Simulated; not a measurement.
# GW calculation of Ga2AsP

Ga2AsP (4 atoms in the cell), computed with G0W0 on r2SCAN, plane waves, PAW, no spin polarisation.

The structure was built on a prototype by a generator; it need not be a known phase. The geometry comes from this level: r2SCAN. It belongs to a series of runs on one base structure; here: bands and screening cutoff. Figures and captions count atoms from 1; the log counts them from 0 in places.

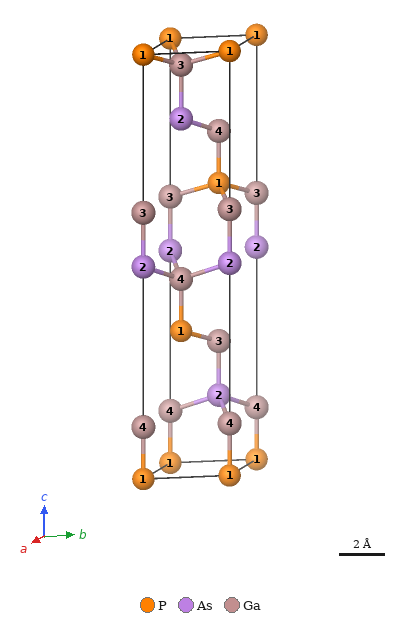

The structure as given in the input (ball-and-stick view of the cell 3 times as large as that of the calculation, set on its symmetry axes, seen slightly off an axis; atoms are numbered from 1 in the order of the input). Near neighbours in the crystal (not all of them lie inside the picture): P has 4 Ga at 2.36 to 2.39 Å; As has 4 Ga at 2.42 to 2.45 Å; Ga has 1 As at 2.45 Å and 3 P at 2.39 Å; Ga has 3 As at 2.42 Å and 1 P at 2.36 Å.

The input:
```yaml
crystal:
  lattice:
    - [1.9649260572, 1.134450588, 6.4199613846]
    - [-1.9649260572, 1.134450588, 6.4199613846]
    - [0.0, -2.2689011761, 6.4199613845]
  atoms:
    - { symbol: P, position: [-5.05144e-05, -5.05144e-05, -5.05144e-05] }
    - { symbol: As, position: [0.5001237221, 0.5001237221, 0.5001237221] }
    - { symbol: Ga, position: [0.6273892383, 0.6273892383, 0.6273892383] }
    - { symbol: Ga, position: [0.1225375539, 0.1225375539, 0.1225375539] }
kpoints:
  mp_grid: { grid: [4, 4, 4] }
hamiltonian:
  xc: r2scan
scf:
  occupations: { method: fixed }
gw:
  n_empty_bands: 139
  ecut_chi: 80
  qp_bands: [v2, c2]
  qp_kpoints: band_edges
  screening: { model: contour_deformation }
```

Run as:
```bash
dft run input.yaml --threads 2 --pin off --max-ram 3686MiB --backend cpu --events-out ev --progress --plain --runs-dir out
```

What the program printed:
```
Engine: dft, aarch64-unknown-linux-gnu
Pseudopotentials: kind: paw
Pseudopotential: P, paw, valence charge 5, recommended cutoff 500 eV (meta_gga), P.paw
Pseudopotential: As, paw, valence charge 15, recommended cutoff 500 eV (meta_gga), As.paw
Pseudopotential: Ga, paw, valence charge 13, recommended cutoff 500 eV (meta_gga), Ga.paw
Functional definition: r2SCAN
  parameter k0 = 0.174
  parameter k1 = 0.065
  parameter a1 = 4.9479
  exchange = r2scan_x(k0 = k0, k1 = k1, a1 = a1)
  correlation = r2scan_c
Crystal: 4 atoms, lattice volume = 85.865 Å³
Basis set: ecut = 500 eV, 2135 PW (Γ), exchange–correlation on 200×200×200 points (64 copies of the dense FFT grid, shifted against one another)
Bands: 28, of which v1, the nominal top of the filled ones, is band 23 counted from 1 (22 counted from 0)
Symmetry: 6 space group operations
Space group: R3m (ITA 160), of the structure as read, at distance tolerance 4.4e-5 Å
k-points: 13 of 64 (time reversal used)
Non-local potential: P, projectors of the file, l = 0: 2, l = 1: 2, l = 2: 2
Non-local potential: As, projectors of the file, l = 0: 2, l = 1: 2, l = 2: 3, l = 3: 1
Non-local potential: Ga, projectors of the file, l = 0: 2, l = 1: 2, l = 2: 3, l = 3: 1
PAW form: soft (Blöchl's): semilocal exchange-correlation on the pseudo side does not see the compensation charge
PAW frozen core: P, regenerated for the run's functional (the file was generated under x = pbe(κ = 0.804, μ = 0.2195149727645171), c = pbe(β = 0.06672455060314922))
PAW frozen core: As, regenerated for the run's functional (the file was generated under x = pbe(κ = 0.804, μ = 0.2195149727645171), c = pbe(β = 0.06672455060314922))
PAW frozen core: Ga, regenerated for the run's functional (the file was generated under x = pbe(κ = 0.804, μ = 0.2195149727645171), c = pbe(β = 0.06672455060314922))
PAW one-centre angular grid: P, 302 points (default); XC on 160 Gauss nodes
PAW one-centre angular grid: As, 590 points (default); XC on 160 Gauss nodes
PAW one-centre angular grid: Ga, 590 points (default); XC on 160 Gauss nodes
Initial density: superposition of atomic densities (neutral atoms: chi_scale 0, normalization atom), corrected by the library's trained network
Initial wavefunctions: pseudopotential atomic-orbital guess
Functional: x = r2scan, c = r2scan; τ floored in thin density (d = 2e-4 eV/Å³)
SCF iter   1: F=—  HF=-13206.034892 eV  |F-HF|=—  |Δ(HF+E_count)|=         —  Δρ=8.89e-3  dr2=3.59e-2  dr2_τ=1.21e-2  ethr=1.77e-3  ⟨swp⟩=5.0  Hψ=1346  notcnv=0  defer=36
preconditioner: auto → Resta (q_TF=auto, 2.459 Å⁻¹)  ε∞=3.5  [insulator: Δε(μ)=1.466 eV  Ē_g=15.117 eV  n_scr=22 (ndim 8)  ℏωp=24.0 eV  f_vac=0.044  ε∞_Penn≈3.5]
SCF iter   2: F=—  HF=-13206.055199 eV  |F-HF|=—  |Δ(HF+E_count)|=   2.03e-2  Δρ=2.50e-3  dr2=3.63e-3  dr2_τ=1.45e-4  ethr=7.82e-5  ⟨swp⟩=2.9  Hψ=815  notcnv=0  defer=39
SCF iter   3: F=—  HF=-13206.054704 eV  |F-HF|=—  |Δ(HF+E_count)|=   4.95e-4  Δρ=2.08e-3  dr2=1.74e-3  dr2_τ=1.71e-5  ethr=7.89e-6  ⟨swp⟩=2.1  Hψ=612  notcnv=0  defer=39
SCF iter   4: F=—  HF=-13206.054966 eV  |F-HF|=—  |Δ(HF+E_count)|=   2.62e-4  Δρ=4.84e-4  dr2=1.70e-4  dr2_τ=2.05e-6  ethr=3.77e-6  ⟨swp⟩=3.0  Hψ=678  notcnv=0  defer=38
SCF iter   5: F=—  HF=-13206.054954 eV  |F-HF|=—  |Δ(HF+E_count)|=   1.22e-5  Δρ=1.11e-4  dr2=8.91e-6  dr2_τ=2.37e-7  ethr=3.70e-7  ⟨swp⟩=2.0  Hψ=661  notcnv=0  defer=38
SCF iter   6: F=—  HF=-13206.054959 eV  |F-HF|=—  |Δ(HF+E_count)|=   5.12e-6  Δρ=4.24e-5  dr2=1.74e-6  dr2_τ=4.67e-8  ethr=1.94e-8  ⟨swp⟩=3.0  Hψ=725  notcnv=0  defer=34
SCF iter   7: F=-13206.054961 eV  HF=-13206.054961 eV  |F-HF|=1.11e-8  |Δ(HF+E_count)|=   1.37e-6  Δρ=7.72e-6  dr2=8.59e-8  dr2_τ=7.58e-10  ethr=2.17e-10  ⟨swp⟩=8.6  Hψ=1794  notcnv=0
SCF 1 converged in 7 iterations: F = -13206.054961 eV  dr2 = 8.59e-8
  greatest PAW one-centre occupation: 0.999 electrons in one spin orbital (limit 2), on the As atom at site 1 (counted from 0), in its partial waves of l = 2
NSCF: frozen V_eff on 13 k-points
G₀W₀ screening: q 1/13
G₀W₀ screening: q 2/13 (q-point 5)
G₀W₀ screening: q 3/13 (q-point 2)
G₀W₀ screening: q 4/13
G₀W₀ screening: q 5/13 (q-point 6)
G₀W₀ screening: q 6/13 (q-point 9)
G₀W₀ screening: q 7/13 (q-point 10)
G₀W₀ screening: q 8/13 (q-point 11)
G₀W₀ screening: q 9/13 (q-point 12)
G₀W₀ screening: q 10/13 (q-point 3)
G₀W₀ screening: q 11/13 (q-point 7)
G₀W₀ screening: q 12/13 (q-point 8)
G₀W₀ screening: q 13/13
G₀W₀ self-energy: k 1/8
G₀W₀ self-energy: k 2/8
G₀W₀ self-energy: k 3/8
G₀W₀ self-energy: k 4/8
G₀W₀ self-energy: k 5/8
G₀W₀ self-energy: k 6/8
G₀W₀ self-energy: k 7/8
G₀W₀ self-energy: k 8/8
NSCF: frozen V_eff on 1 k-points
NSCF: frozen V_eff on 1 k-points
NSCF: frozen V_eff on 1 k-points
SCF converged after 7 iterations
Free energy (F): -13206.054961 eV
Harris-Foulkes:  -13206.054961 eV  (|F-HF|=1.11e-8)
Internal energy: -13206.054961 eV  (E = F + TS)
E sigma→0 (E₀):  -13206.054961 eV
Fermi energy:    7.520092 eV
--- Per-component energies (eV) ---
  E_band       = -401.103021
  E_kinetic    = 404.224662
  E_local      = -6395.445553  (includes V_loc(G=0)·N_el)
  E_nonlocal   = 217.841056
  E_hartree    = 3133.495293
  E_xc         = -257.471895
  E_vxc        = -268.539549  (∫ρ·V_xc dr)
  E_paw        = -6432.406689  (= ΣΔE_a)
  E_vpaw       = -639.671380  (= ΣTr[D̂ρ^β])
  E_aug_tail   = -0.000093  (compensation charges beyond the density's cutoff)
  E_vtau       = 13.487445  (kinetic-family band-sum trace: ∫τ·v_τ [+ j·A + Jᵃ·Aᵃ] dr)
  E_ewald      = -3873.437352
  E_core_change = -2.854390  (= ΣΔE_core)
  E_smearing   = -0.000000  (= −TS)
  E_closure    = 0.000000  (closes the sum)
  Σ components = -13206.054961   (vs F -13206.054961, Δ=0.00e0)
--- Band table (eV; the first three rows and the last of 13) ---
  k-point 0: bands = ["-28.1163", "-28.1074", "-28.1074", "-28.0926", "-28.0926", "-7.8372", "-7.7652", "-7.7652", "-7.6854", "-7.6854", "-7.6649", "-7.6076", "-7.6076", "-7.5263", "-7.5263", "-5.6667", "-3.6539", "0.6055", "6.1753", "6.1753", "7.4155", "7.5201", "7.5201", "8.9795", "9.1976", "11.4806", "11.4806", "11.5731"]
  k-point 1: bands = ["-28.1158", "-28.1077", "-28.1072", "-28.0927", "-28.0918", "-7.8426", "-7.7854", "-7.7491", "-7.6927", "-7.6795", "-7.6695", "-7.6134", "-7.5933", "-7.5355", "-7.5245", "-4.9507", "-3.2204", "0.9131", "3.5985", "4.0217", "5.5341", "6.2708", "6.3523", "10.1767", "10.6341", "11.4706", "13.1829", "13.2519"]
  k-point 2: bands = ["-28.1153", "-28.1080", "-28.1071", "-28.0927", "-28.0909", "-7.8591", "-7.7975", "-7.7361", "-7.7004", "-7.6799", "-7.6705", "-7.6039", "-7.5821", "-7.5434", "-7.5189", "-3.4631", "-3.2216", "0.9906", "1.1553", "4.0374", "4.1753", "5.0886", "5.5541", "9.8269", "10.3162", "12.5956", "12.6756", "14.2557"]
  k-point 12: bands = ["-28.1163", "-28.1074", "-28.1074", "-28.0926", "-28.0926", "-7.8286", "-7.7636", "-7.7636", "-7.6831", "-7.6831", "-7.6816", "-7.6111", "-7.6111", "-7.5270", "-7.5270", "-5.0160", "-4.7625", "3.2101", "3.4947", "6.4296", "6.4296", "7.0477", "7.0477", "9.3571", "9.8569", "12.1798", "12.1798", "12.6867"]
--- G₀W₀: contour deformation, 6 samples at zero and on the imaginary axis and 1 off it, 64 q-points, 139 empty bands' worth ---
  eigenvalues of the whole cell's RPA ε∞ on this k-mesh (on a slab, of 1 + 4πα/V) = 11.9929, 15.7434, 15.7434; static W/v taken at q = 0 is 0.063413
  gw.qp_kpoints: band_edges: 8 of 13 stored k-points solved, in 1 pass; an edge of the gap read off the rows below is read off those points alone
    valence top: of the k-points left out ik 10 came nearest to being solved in a further pass, in band 23 (counted from 1, as in the quasiparticle table): it holds the edge there only if its correction is more favourable than any solved in that band by at least 0.773 eV; those differ by 0.052 eV
    conduction bottom: of the k-points left out ik 2 came nearest to being solved in a further pass, in band 24 (counted from 1, as in the quasiparticle table): it holds the edge there only if its correction is more favourable than any solved in that band by at least 0.686 eV; those differ by 0.216 eV
    ik  band        ε_KS         Σx   Σc(E_QP)       V_xc       Z   E_QP_lin       E_QP  E_QP is
     0    22      7.5201   -17.2605     1.4632   -15.6301  0.7809     7.3526     7.3529  root
     0    23      7.5201   -17.2605     1.4632   -15.6301  0.7809     7.3526     7.3529  root
     0    24      8.9795   -10.0470    -3.8042   -14.1992  0.7865     9.3290     9.3276  root
     0    25      9.1976   -10.2259    -3.7710   -14.4489  0.7932     9.6521     9.6496  root
     3    22      6.7306   -16.4955     1.4194   -14.9083  0.7772     6.5625     6.5628  root
     3    23      6.7911   -16.7348     1.5976   -14.9473  0.7764     6.6008     6.6013  root
     3    24      9.5693    -9.2771    -3.7587   -13.3858  0.7895     9.9208     9.9193  root
     3    25     10.0637    -7.6811    -3.8711   -11.7553  0.7910    10.2674    10.2668  root
     6    22      6.2609   -16.3791     1.5909   -14.6062  0.7738     6.0785     6.0789  root
     6    23      6.2958   -16.6091     1.7702   -14.6332  0.7721     6.0894     6.0900  root
     6    24      9.0561    -9.2540    -3.6079   -13.1851  0.7932     9.3806     9.3794  root
     6    25      9.2473    -6.7219    -3.6598   -10.4088  0.7993     9.2744     9.2744  root
     7    22      7.3036   -17.0385     1.5059   -15.3608  0.7800     7.1315     7.1319  root
     7    23      7.3036   -17.0385     1.5059   -15.3608  0.7800     7.1315     7.1319  root
     7    24      9.1778    -9.0967    -3.8605   -13.2946  0.7868     9.5167     9.5152  root
     7    25      9.9111   -10.2123    -3.9069   -14.5621  0.7863    10.3568    10.3540  root
     8    22      5.6895   -16.0258     1.7704   -14.0392  0.7679     5.4726     5.4733  root
     8    23      6.2912   -16.5017     1.7640   -14.5314  0.7730     6.0842     6.0848  root
     8    24      9.7490    -7.5658    -3.7538   -11.5447  0.7919     9.9748     9.9742  root
     8    25     10.7081    -8.2265    -4.0955   -12.6107  0.7821    10.9980    10.9967  root
     9    22      5.2367   -15.9409     1.7992   -13.9350  0.7645     5.0292     5.0300  root
     9    23      5.9886   -16.4187     1.8557   -14.3448  0.7694     5.7697     5.7703  root
     9    24      9.4648    -7.2292    -3.7703   -11.1334  0.7933     9.5989     9.5986  root
     9    25     10.1184    -9.2796    -3.7929   -13.3932  0.7874    10.4405    10.4390  root
    11    22      5.2173   -16.0512     2.0068   -13.8144  0.7608     4.9863     4.9873  root
    11    23      5.4268   -15.9549     1.8412   -13.8947  0.7669     5.2071     5.2076  root
    11    24      9.9599    -7.8635    -3.7169   -11.7797  0.7938    10.1595    10.1590  root
    11    25     10.1471    -7.6437    -3.7627   -11.5648  0.7934    10.3058    10.3055  root
    12    22      7.0477   -16.8447     1.5796   -15.0897  0.7796     6.8720     6.8723  root
    12    23      7.0477   -16.8447     1.5796   -15.0897  0.7796     6.8720     6.8723  root
    12    24      9.3571    -8.9147    -3.9453   -13.2052  0.7836     9.7039     9.7023  root
    12    25      9.8569    -9.4568    -3.9179   -13.7810  0.7910    10.2655    10.2633  root
```

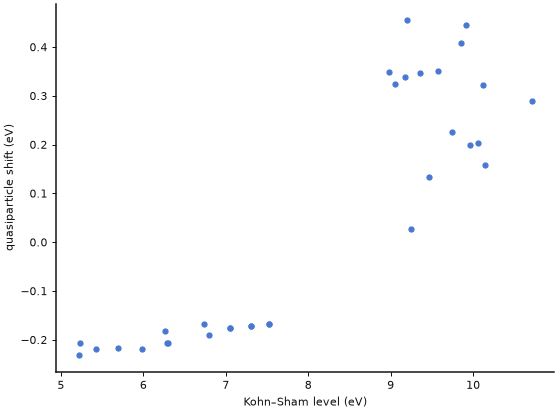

Quasiparticle corrections (linearised) against the Kohn–Sham levels, for the bands and k-points computed. On this mesh the gap goes from 1.46 to 1.92 eV.

Results in brief:

| quantity | value |
| --- | --- |
| outcome | converged |
| space group (tolerance 0.01 Å) | R3m (160) |
| electrons treated | 46 |
| free energy | −13206.0550 eV |
| Fermi energy | 7.520 eV |
| gap on the k-point mesh | 1.46 eV |
| quasiparticle gap on the mesh | 1.92 eV |
| hardware | 2 threads of Arm Neoverse V1, 24 GiB of memory available, shared host |
| wall time | 2.4 min (CPU time 4.7 min) |
| peak memory | 0.91 GiB |

Remarks:

The GW levels are not extrapolated in basis or mesh.
